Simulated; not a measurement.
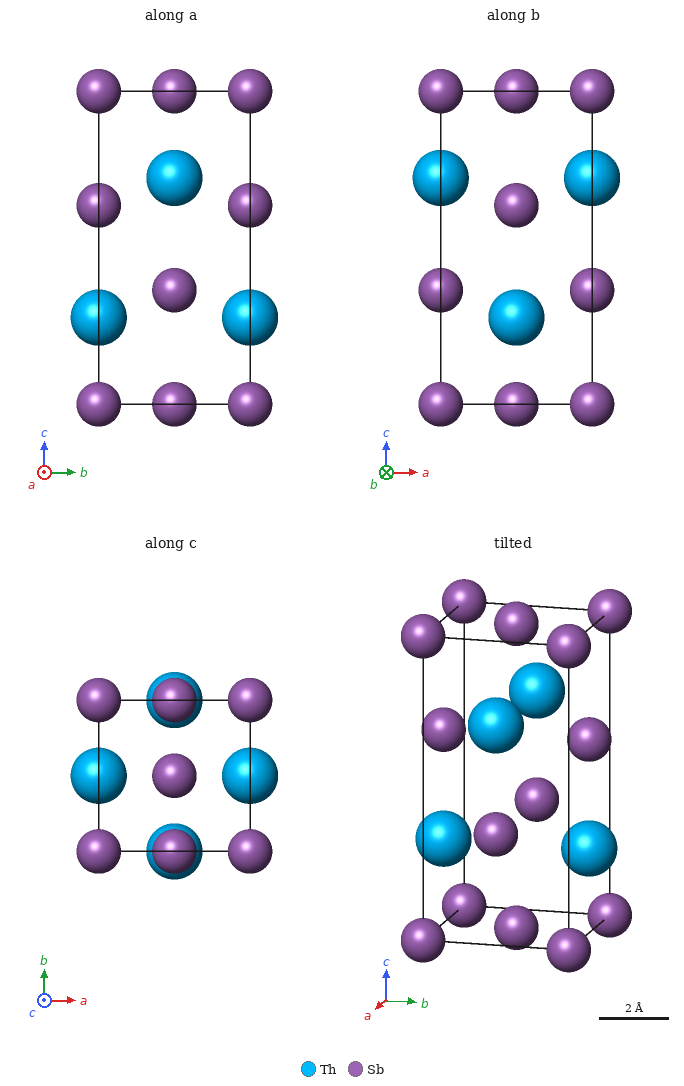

A spheres-only picture of a crystal structure, seen along the a axis, along the b axis, along the c axis and slightly off an axis. The parallelepiped is the conventional unit cell.

Lattice parameters: a = 4.427 Å, b = 4.427 Å, c = 9.158 Å, α = 90.00°, β = 90.00°, γ = 90.00°.

Put the structure into a table of Wyckoff sites, with free fractional coordinates to two decimals.

Answer. Space group P4/nmm:1 (No. 129).
```
atom  site     x     y     z
  Th    2c  0.50  0.00  0.28
  Sb    2c  0.50  0.00  0.64
  Sb    2a  0.00  0.00  0.00
```

The structure comes from a structure type known for this compound. The cell was then set to another volume. It was relaxed at fixed volume with DFT PBE, scalar-relativistic, plane waves, PAW.

The PBE fixed-volume relaxation behind this (6 atoms in its input) needed 19 s of wall time on 4 threads of Arm Neoverse N1, with a peak memory of 0.72 GiB. The host was shared, and the program was a development build.
